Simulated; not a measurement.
# C: a changed input and its effect

System: C (1 atom in the cell).
Method of the first run: DFT, BLYP, plane waves (420 eV) with PAW, scalar-relativistic, no spin polarisation.

Text and figures count atoms from 1; the logs count them from 0 in places.

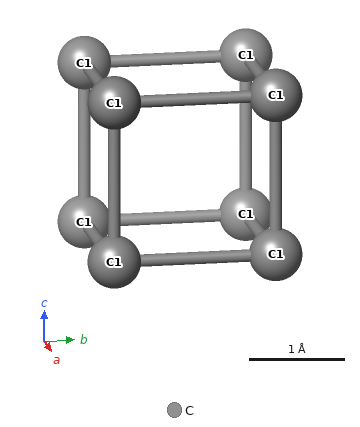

Fig. 1: The structure (ball-and-stick view of the cell of the calculation, seen slightly off an axis; atoms are numbered from 1 in the order of the input).

### The input, the first run
```yaml
crystal:
  lattice:
    - [1.7280161161, 0.0, 0.0]
    - [0.0, 1.7280161161, 0.0]
    - [0.0, 0.0, 1.7280161161]
  atoms:
    - { symbol: C, position: [0.0, 0.0, 0.0] }
hamiltonian:
  xc: blyp
  pseudopotentials:
    kind: paw
    paw:
      C: "pseudopotentials/C.paw"
basis:
  ecutwfc: 420
  fft_grid_basis: typed
kpoints:
  mp_grid: { grid: [19, 19, 19], shift: [0, 0, 0] }
magnetization:
  spin_polarized: false
scf:
  occupations: { method: fermi_dirac, width: 0.1 }
  lower_state_search: "off"
output:
  stress: true
```

Hardware: 2 threads of an x86-64 CPU, shared host.

### Output, shortened to warnings, some set-up lines, iterations and results (the first run)
```
Basis set: ecut = 420 eV, 93 PW (Γ), exchange–correlation on 24×24×24 points (8 copies of the dense FFT grid, shifted against one another)
Symmetry: 48 space group operations
k-points: 220 of 6859
Initial density: superposition of atomic densities (neutral atoms: chi_scale 0, normalization atom), corrected by the library's trained network
[...]
SCF iter   1: F=—  HF=-248.645170 eV  |F-HF|=—  |Δ(HF+E_count)|=         —  Δρ=2.68e-2  dr2=2.05e-2  ethr=1.77e-3  ⟨swp⟩=5.0  Hψ=10360  notcnv=0
SCF iter   2: F=—  HF=-248.638722 eV  |F-HF|=—  |Δ(HF+E_count)|=   6.45e-3  Δρ=1.05e-2  dr2=3.05e-3  ethr=5.11e-4  ⟨swp⟩=2.0  Hψ=3517  notcnv=0  defer=4
SCF iter   3: F=—  HF=-248.637829 eV  |F-HF|=—  |Δ(HF+E_count)|=   8.93e-4  Δρ=5.90e-4  dr2=3.41e-6  ethr=7.63e-5  ⟨swp⟩=2.6  Hψ=1919  notcnv=0  defer=4
SCF iter   4: F=—  HF=-248.637870 eV  |F-HF|=—  |Δ(HF+E_count)|=   4.12e-5  Δρ=5.35e-5  dr2=4.33e-8  ethr=8.54e-8  ⟨swp⟩=2.0  Hψ=1739  notcnv=0  defer=4
SCF iter   5: F=-248.637870 eV  HF=-248.637870 eV  |F-HF|=6.18e-11  |Δ(HF+E_count)|=   3.11e-8  Δρ=1.27e-6  dr2=4.12e-11  ethr=1.08e-9  ⟨swp⟩=2.1  Hψ=1737  notcnv=0  defer=4
SCF iter   6: F=-248.637870 eV  HF=-248.637870 eV  |F-HF|=5.68e-14  |Δ(HF+E_count)|=  6.29e-11  Δρ=8.51e-8  dr2=1.67e-13  ethr=1.03e-12  ⟨swp⟩=1.0  Hψ=3715  notcnv=0
SCF 1 converged in 6 iterations: F = -248.637870 eV  dr2 = 1.67e-13
SCF converged after 6 iterations
Free energy (F): -248.637870 eV
Harris-Foulkes:  -248.637870 eV  (|F-HF|=5.68e-14)
Internal energy: -248.632579 eV  (E = F + TS)
E sigma→0 (E₀):  -248.635225 eV
Entropy (-TS):   -0.005291 eV (-5.291 meV/atom)
Fermi energy:    16.302829 eV
--- Per-component energies (eV) ---
  E_band       = 29.209648
  E_kinetic    = 90.929095
  E_local      = -36.504408  (includes V_loc(G=0)·N_el)
  E_nonlocal   = 28.138619
  E_hartree    = 5.836396
  E_xc         = -47.351755
  E_vxc        = -58.703078  (∫ρ·V_xc dr)
  E_paw        = -100.535442  (= ΣΔE_a)
  E_vpaw       = -6.323376  (= ΣTr[D̂ρ^β])
  E_aug_tail   = 0.000007  (compensation charges beyond the density's cutoff)
  E_ewald      = -189.146744
  E_core_change = 0.001654  (= ΣΔE_core)
  E_smearing   = -0.005291  (= −TS)
  E_closure    = 0.000000  (closes the sum)
  Σ components = -248.637870   (vs F -248.637870, Δ=0.00e0)
--- Stress (GPa, compression-positive) ---
       48.028217      -0.000000       0.000000
        0.000000      48.028217       0.000000
        0.000000      -0.000000      48.028217
  P = ⅓ Tr σ = 48.0282 GPa (480.282 kbar)
```

The input of the second run differs as follows (lines with − go, lines with + come):
```diff
-    - [1.7280161161, 0.0, 0.0]
-    - [0.0, 1.7280161161, 0.0]
-    - [0.0, 0.0, 1.7280161161]
+    - [1.8269696981, 0.0, 0.0]
+    - [0.0, 1.8269696981, 0.0]
+    - [0.0, 0.0, 1.8269696981]
```

How does the second run compare with the first run?

With the same functional and potentials, the second run lies 85.2 meV per atom lower. The pressure goes from 48.03 to −10.43 GPa. The volume per atom goes from 5.16 to 6.10 Å³. The number of SCF iterations is the same. The plane waves at Γ go from 93 to 123.

### Output, shortened to warnings, some set-up lines, iterations and results (the second run)
```
Basis set: ecut = 420 eV, 123 PW (Γ), exchange–correlation on 30×30×30 points (8 copies of the dense FFT grid, shifted against one another)
Symmetry: 48 space group operations
k-points: 220 of 6859
Initial density: superposition of atomic densities (neutral atoms: chi_scale 0, normalization atom), corrected by the library's trained network
[...]
SCF iter   1: F=—  HF=-248.730751 eV  |F-HF|=—  |Δ(HF+E_count)|=         —  Δρ=2.31e-2  dr2=1.95e-2  ethr=1.77e-3  ⟨swp⟩=5.0  Hψ=10409  notcnv=0
SCF iter   2: F=—  HF=-248.723961 eV  |F-HF|=—  |Δ(HF+E_count)|=   6.79e-3  Δρ=8.62e-3  dr2=2.64e-3  ethr=4.86e-4  ⟨swp⟩=2.0  Hψ=3510  notcnv=0  defer=3
SCF iter   3: F=—  HF=-248.723050 eV  |F-HF|=—  |Δ(HF+E_count)|=   9.11e-4  Δρ=4.65e-4  dr2=2.72e-6  ethr=6.61e-5  ⟨swp⟩=2.2  Hψ=1772  notcnv=0  defer=3
SCF iter   4: F=—  HF=-248.723057 eV  |F-HF|=—  |Δ(HF+E_count)|=   6.98e-6  Δρ=4.61e-5  dr2=3.98e-8  ethr=6.80e-8  ⟨swp⟩=2.0  Hψ=1746  notcnv=0  defer=3
SCF iter   5: F=-248.723057 eV  HF=-248.723057 eV  |F-HF|=4.77e-11  |Δ(HF+E_count)|=   3.87e-8  Δρ=1.31e-6  dr2=5.79e-11  ethr=9.96e-10  ⟨swp⟩=2.0  Hψ=1735  notcnv=0  defer=3
SCF iter   6: F=-248.723057 eV  HF=-248.723057 eV  |F-HF|=2.84e-14  |Δ(HF+E_count)|=  4.17e-11  Δρ=1.07e-7  dr2=4.34e-13  ethr=1.45e-12  ⟨swp⟩=1.0  Hψ=3722  notcnv=0
SCF 1 converged in 6 iterations: F = -248.723057 eV  dr2 = 4.34e-13
SCF converged after 6 iterations
Free energy (F): -248.723057 eV
Harris-Foulkes:  -248.723057 eV  (|F-HF|=2.84e-14)
Internal energy: -248.715796 eV  (E = F + TS)
E sigma→0 (E₀):  -248.719427 eV
Entropy (-TS):   -0.007261 eV (-7.261 meV/atom)
Fermi energy:    13.080378 eV
--- Per-component energies (eV) ---
  E_band       = 20.526972
  E_kinetic    = 85.486804
  E_local      = -43.823381  (includes V_loc(G=0)·N_el)
  E_nonlocal   = 27.744614
  E_hartree    = 6.918943
  E_xc         = -46.041942
  E_vxc        = -56.905978  (∫ρ·V_xc dr)
  E_paw        = -100.100445  (= ΣΔE_a)
  E_vpaw       = -5.812977  (= ΣTr[D̂ρ^β])
  E_aug_tail   = 0.000006  (compensation charges beyond the density's cutoff)
  E_ewald      = -178.902049
  E_core_change = 0.001654  (= ΣΔE_core)
  E_smearing   = -0.007261  (= −TS)
  E_closure    = 0.000000  (closes the sum)
  Σ components = -248.723057   (vs F -248.723057, Δ=0.00e0)
--- Stress (GPa, compression-positive) ---
      -10.431487       0.000000       0.000000
        0.000000     -10.431487       0.000000
        0.000000       0.000000     -10.431487
  P = ⅓ Tr σ = -10.4315 GPa (-104.315 kbar)
```

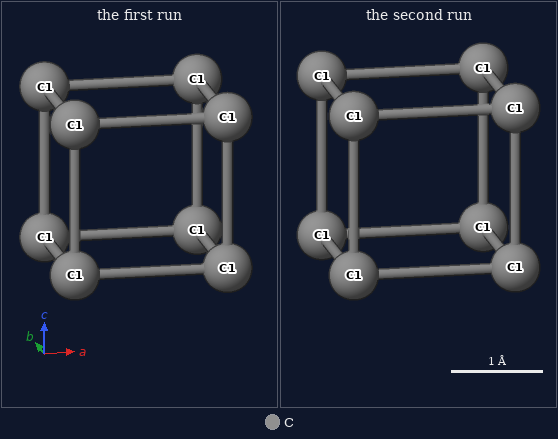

Fig. 2: The two input geometries at one scale (ball-and-stick view of the cell of the calculation, seen slightly off an axis). No atom moves by more than 0.005 Å relative to the cell. The volume changes by +18.2 %, with a = b = c 1.728 → 1.827 Å (+5.7 %). Among the contacts that change: C1–C1 1.728 → 1.827 Å.

### The two runs side by side

| quantity | the first run | the second run |
| --- | --- | --- |
| outcome | converged | converged |
| free energy per atom (eV) | −248.6379 | −248.7231 |
| energy per atom, smearing taken to zero (eV) | −248.6352 | −248.7194 |
| pressure (GPa) | 48.03 | −10.43 |
| volume per atom (Å³) | 5.16 | 6.10 |
| SCF iterations | 6 | 6 |
| irreducible k-points | 220 | 220 |
| plane waves at Γ | 93 | 123 |
| wall time (shared host) | 0.92 s | 0.91 s |

For the first run: The cell is under a pressure of 48 GPa at this level, so it is not at its volume of zero pressure. For the second run: The cell is under a tension of 10.4 GPa at this level, so it is not at its volume of zero pressure.
